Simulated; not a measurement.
## SnSe: single-point calculation (part 2 of 2)

The same run, continued: SnSe (P6₃/mmc, 4 atoms in the cell); DFT, HSE06, plane waves, PAW, no spin polarisation; cutoff 420 eV, 6×6×2 k-mesh, Fermi–Dirac smearing of 0.02 eV. The structure was built on a prototype by a generator. The geometry comes from this level: r2SCAN.

Geometry of the input (Å; fractional positions):
```
4.1382  0.0000  0.0000
-2.0691  3.5838  0.0000
0.0000  0.0000  7.4841
Sn 0.0000  0.0000  0.0000
Sn 0.0000  0.0000  0.5000
Se 0.3333  0.6667  0.2500
Se 0.6667  0.3333  0.7500
```

```
hybrid outer 3: dexx = +2.672e-9 eV, tail = 2.34e-9 eV, Δε = 1.13e-4 eV (about 2.48e-5 eV left of the loop's levels), ΔF = 2.78e-17 eV/Å (tail 2.82e-4)
hybrid SCF converged: 3 outer / 11 inner (+8 warm-up), last move |dexx| = 2.67e-9 eV, tail = 2.34e-9 eV
Stability not checked: this state was not tested for a lower state beside it, because the functional holds exact exchange (a hybrid, or Hartree-Fock), whose exchange loop this test does not read (fock_operator; see scf.lower_state_search)
Free energy (F): -22999.009565 eV
Frozen-core exchange: fock
Harris-Foulkes:  -22999.009565 eV  (|F-HF|=2.62e-10)
Internal energy: -22999.009222 eV  (E = F + TS)
E sigma→0 (E₀):  -22999.009394 eV
Entropy (-TS):   -0.000343 eV (-0.086 meV/atom)
Fermi energy:    8.966800 eV
--- Per-component energies (eV) ---
  E_band       = -1115.533346
  E_kinetic    = 602.888071
  E_local      = -6724.233762  (includes V_loc(G=0)·N_el)
  E_nonlocal   = -1260.583243
  E_hartree    = 3532.992510
  E_xc         = -769.672240
  E_vxc        = -311.883122  (∫ρ·V_xc dr)
  E_exx        = -208.412907  (= α·E_x^exact, valence–valence)
  E_paw        = -12092.120938  (= ΣΔE_a)
  E_vpaw       = -70.878993  (= ΣTr[D̂ρ^β])
  E_aug_tail   = -0.001240  (compensation charges beyond the density's cutoff)
  E_ewald      = -6078.241260
  E_core_change = -1.624214  (= ΣΔE_core)
  E_smearing   = -0.000343  (= −TS)
  E_closure    = 0.000001  (closes the sum)
  Σ components = -22999.009565   (vs F -22999.009565, Δ=0.00e0)
--- Forces (eV/Å), atoms counted from 1 ---
  atom   1  Sn    -0.00000000     0.00000000     0.00000000
  atom   2  Sn     0.00000000    -0.00000000    -0.00000000
  atom   3  Se    -0.00000000     0.00000000    -0.00000000
  atom   4  Se     0.00000000    -0.00000000     0.00000000
  max |Σ_I F_I| component: 9.25e-18 eV/Å
--- Stress (GPa, compression-positive) ---
        0.029182       0.000000      -0.000000
       -0.000000       0.029182      -0.000000
       -0.000000      -0.000000      -0.583170
  P = ⅓ Tr σ = -0.1749 GPa (-1.749 kbar)
--- Band table (eV; the first three rows and the last of 14) ---
  k-point 0: bands = ["-42.9519", "-42.9519", "-42.9456", "-42.9456", "-42.9456", "-42.9456", "-42.9180", "-42.9180", "-42.9180", "-42.9180", "-15.3243", "-15.3132", "-15.3132", "-15.3043", "-15.3043", "-15.2958", "-15.2958", "-15.2817", "-15.2817", "-15.2723", "-6.6168", "-5.7272", "-0.5745", "2.8426", "5.5615", "6.3858", "6.3858", "6.7385", "6.7385", "9.0466", "10.0883", "12.0545", "12.0545", "12.0635", "12.0635"]
  k-point 1: bands = ["-42.9519", "-42.9519", "-42.9456", "-42.9456", "-42.9456", "-42.9456", "-42.9180", "-42.9180", "-42.9180", "-42.9180", "-15.3080", "-15.3080", "-15.3080", "-15.3080", "-15.2983", "-15.2983", "-15.2895", "-15.2895", "-15.2895", "-15.2895", "-6.2312", "-6.2312", "0.8608", "0.8608", "6.5684", "6.5684", "6.5684", "6.5684", "7.3266", "7.3266", "11.8062", "11.8062", "11.8911", "11.8911", "11.8911"]
  k-point 2: bands = ["-42.9519", "-42.9519", "-42.9456", "-42.9456", "-42.9456", "-42.9456", "-42.9180", "-42.9180", "-42.9180", "-42.9179", "-15.3225", "-15.3176", "-15.3108", "-15.3059", "-15.3001", "-15.2976", "-15.2942", "-15.2837", "-15.2818", "-15.2695", "-6.4151", "-5.5975", "-0.2388", "2.0162", "5.1883", "5.6746", "5.8582", "6.7771", "6.9869", "8.2340", "10.1206", "11.4822", "11.5462", "12.4950", "12.7252"]
  k-point 13: bands = ["-42.9518", "-42.9518", "-42.9456", "-42.9456", "-42.9456", "-42.9456", "-42.9179", "-42.9179", "-42.9179", "-42.9179", "-15.3133", "-15.3133", "-15.3072", "-15.3072", "-15.2900", "-15.2900", "-15.2888", "-15.2888", "-15.2872", "-15.2872", "-5.2864", "-5.2864", "0.5574", "0.5574", "3.3444", "3.3444", "5.9841", "5.9841", "6.5420", "6.5420", "9.0578", "9.0578", "12.9448", "12.9448", "14.6351"]
```

## File rho_z.tsv
```
# z_ang	rho[e/angstrom^3]
# format = dft-planar-average/11
# lattice	4.138221048	-0.000000000	0.000000000
# lattice	-2.069110524	3.583804554	0.000000000
# lattice	0.000000000	0.000000000	7.484092091
# sites	4
# site	50	0.000000000	0.000000000	0.000000000
# site	50	0.000000000	0.000000000	3.742046046
# site	34	0.000000000	2.389203036	1.871023023
# site	34	2.069110524	1.194601518	5.613069068
0.000000	8.857264e-1
0.138594	8.233317e-1
0.277189	6.685656e-1
0.415783	4.904620e-1
0.554377	3.459435e-1
0.692971	2.554073e-1
0.831566	2.134780e-1
0.970160	2.060069e-1
1.108754	2.240889e-1
1.247349	2.784600e-1
1.385943	4.031424e-1
1.524537	6.469980e-1
1.663132	1.002156e0
1.801726	1.296828e0
1.940320	1.296828e0
2.078914	1.002156e0
2.217509	6.469980e-1
2.356103	4.031424e-1
2.494697	2.784600e-1
2.633292	2.240889e-1
2.771886	2.060069e-1
2.910480	2.134780e-1
3.049075	2.554073e-1
3.187669	3.459435e-1
3.326263	4.904620e-1
3.464857	6.685656e-1
3.603452	8.233317e-1
3.742046	8.857264e-1
3.880640	8.233317e-1
4.019235	6.685656e-1
4.157829	4.904620e-1
4.296423	3.459435e-1
4.435018	2.554073e-1
4.573612	2.134780e-1
4.712206	2.060069e-1
4.850800	2.240889e-1
4.989395	2.784600e-1
5.127989	4.031424e-1
5.266583	6.469980e-1
5.405178	1.002156e0
5.543772	1.296828e0
5.682366	1.296828e0
5.820961	1.002156e0
5.959555	6.469980e-1
6.098149	4.031424e-1
6.236743	2.784600e-1
6.375338	2.240889e-1
6.513932	2.060069e-1
6.652526	2.134780e-1
6.791121	2.554073e-1
6.929715	3.459435e-1
7.068309	4.904620e-1
7.206903	6.685656e-1
7.345498	8.233317e-1
```

## File v_z.tsv
```
# z_ang	v_es[eV]	v_tot[eV]
# format = dft-planar-average/11
# xc	hse06
# density_cutoff_ev	1680
# datasets	Sn=:simpson_from_first_knot:soft:fock:shift=0	Se=:simpson_from_first_knot:soft:fock:shift=0
# lattice	4.138221048	-0.000000000	0.000000000
# lattice	-2.069110524	3.583804554	0.000000000
# lattice	0.000000000	0.000000000	7.484092091
# sites	4
# site	50	0.000000000	0.000000000	0.000000000
# site	50	0.000000000	0.000000000	3.742046046
# site	34	0.000000000	2.389203036	1.871023023
# site	34	2.069110524	1.194601518	5.613069068
0.000000	8.016421e0	-1.007200e0
0.138594	7.784921e0	-1.139308e0
0.277189	7.217785e0	-1.437025e0
0.415783	6.625925e0	-1.661163e0
0.554377	6.349388e0	-1.562541e0
0.692971	6.567043e0	-1.046043e0
0.831566	7.141291e0	-3.130990e-1
0.970160	7.552164e0	1.037946e-1
1.108754	7.472553e0	-6.029854e-2
1.247349	7.193550e0	-4.682500e-1
1.385943	7.054806e0	-7.796720e-1
1.524537	7.048504e0	-9.813004e-1
1.663132	7.078398e0	-1.124395e0
1.801726	7.101455e0	-1.201407e0
1.940320	7.101455e0	-1.201407e0
2.078914	7.078398e0	-1.124395e0
2.217509	7.048504e0	-9.813004e-1
2.356103	7.054806e0	-7.796720e-1
2.494697	7.193550e0	-4.682500e-1
2.633292	7.472553e0	-6.029854e-2
2.771886	7.552164e0	1.037946e-1
2.910480	7.141291e0	-3.130990e-1
3.049075	6.567043e0	-1.046043e0
3.187669	6.349388e0	-1.562541e0
3.326263	6.625925e0	-1.661163e0
3.464857	7.217785e0	-1.437025e0
3.603452	7.784921e0	-1.139308e0
3.742046	8.016421e0	-1.007200e0
3.880640	7.784921e0	-1.139308e0
4.019235	7.217785e0	-1.437025e0
4.157829	6.625925e0	-1.661163e0
4.296423	6.349388e0	-1.562541e0
4.435018	6.567043e0	-1.046043e0
4.573612	7.141291e0	-3.130990e-1
4.712206	7.552164e0	1.037946e-1
4.850800	7.472553e0	-6.029854e-2
4.989395	7.193550e0	-4.682500e-1
5.127989	7.054806e0	-7.796720e-1
5.266583	7.048504e0	-9.813004e-1
5.405178	7.078398e0	-1.124395e0
5.543772	7.101455e0	-1.201407e0
5.682366	7.101455e0	-1.201407e0
5.820961	7.078398e0	-1.124395e0
5.959555	7.048504e0	-9.813004e-1
6.098149	7.054806e0	-7.796720e-1
6.236743	7.193550e0	-4.682500e-1
6.375338	7.472553e0	-6.029854e-2
6.513932	7.552164e0	1.037946e-1
6.652526	7.141291e0	-3.130990e-1
6.791121	6.567043e0	-1.046043e0
6.929715	6.349388e0	-1.562541e0
7.068309	6.625925e0	-1.661163e0
7.206903	7.217785e0	-1.437025e0
7.345498	7.784921e0	-1.139308e0
```

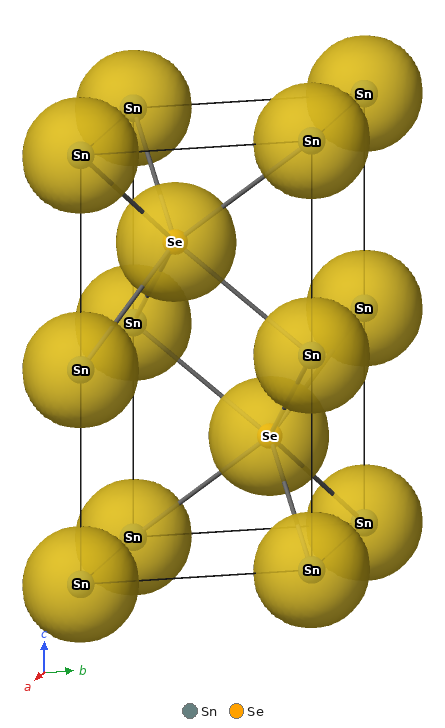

*Isosurface of the valence electron density at 0.5 e/Å³ (yellow), seen slightly off an axis. Sticks mark near contacts. The outline is the cell set on symmetry axes.*

At this value the density breaks into separate islands; it holds about 75 % of the electrons treated as valence (semicore included). It is pinched off along the Sn–Se (3.03 Å) contacts. On the grid the lowest density along these lines, outside the cores, is 0.21 e/Å³ (Sn–Se, 3.03 Å). The plotted fields are those of the smooth pseudo-waves, so they aren't physical inside the PAW spheres.

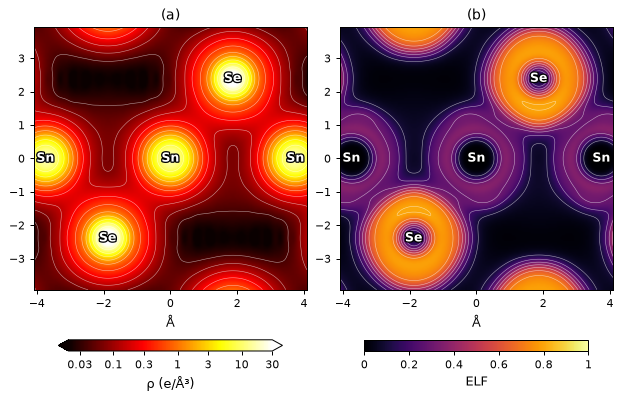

*(a) valence charge density (pseudo); (b) electron localisation function on the (110) plane of the conventional cell.*

The plane passes through Sn and Se nuclei. Sn–Se (3.03 Å): ρ is about 0.22 e/Å³ halfway; the ELF peaks at about 0.80 in the valence shell of Se, 0.9 Å from its nucleus, and drops to about 0.30 between the two atoms. Away from the nuclei the density in this plane falls to 0.02 e/Å³ at its lowest.

Time and hardware: the HSE06 single point behind this (4 atoms in its input) took 31 s (wall time) on 4 threads (processor not recorded). Launch command: `dft run input.yaml --threads 4 --pin off --max-ram 3686MiB --backend cpu --events-out ev --progress --plain --runs-dir out`. The program was a development build.
